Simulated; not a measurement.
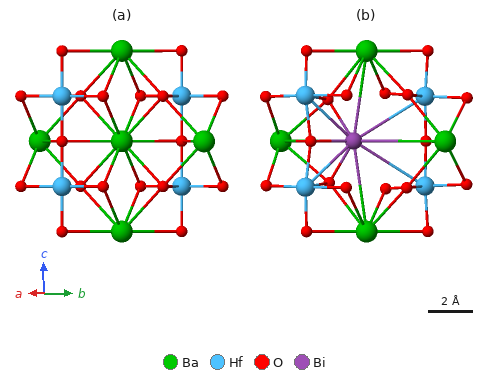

Left: perfect BaHfO₃. Right: the same region with one point defect, after relaxing the atoms in a supercell of 40 sites. The picture is a ball-and-stick view of the atoms within 5.4 Å of one point, in a slice 4.2 Å thick across the line of sight, seen from a free direction.

Method: DFT, PBEsol, PAW, plane waves. Settings: plane-wave cutoff 420 eV; k-point mesh 1 × 1 × 1; mesh shifted by (0.25, 0.25, 0.25); no spin polarisation. Fermi-Dirac smearing of 0.01 eV. A uniform background neutralises the charged cell. The axes drawn are those of the host's conventional cell.

### Which defect is it?

A barium atom is replaced by bismuth.

The charge state of the cell is +1.

### What does the relaxation do around it?

In the host the Ba atom has 12 O at 2.94 Å; the Bi atom ends with 4 O at 2.29 to 2.31 Å. Of the host's atoms, an oxygen atom moves furthest from its site, by 0.28 Å. The Bi atom itself moves about 0.62 Å from where it was put, the exact value depending on how a shift of the host is counted.

Limits of the set-up: the periodic images lie only 8.3 Å apart, so the values are limited by the cell's size; the cell is charged, on a uniform background, and energies carry no finite-size correction.

Cost: the PBEsol relaxation behind this (40 atoms in its input) took 55 s of wall time on 7 threads of Arm Neoverse V2. Command: `dft run in.yaml --threads 7 --pin off --max-ram 13300MiB --runs-dir r --events-out ev --progress --plain`. The machine was shared, so the time is rough. The program was a development build.
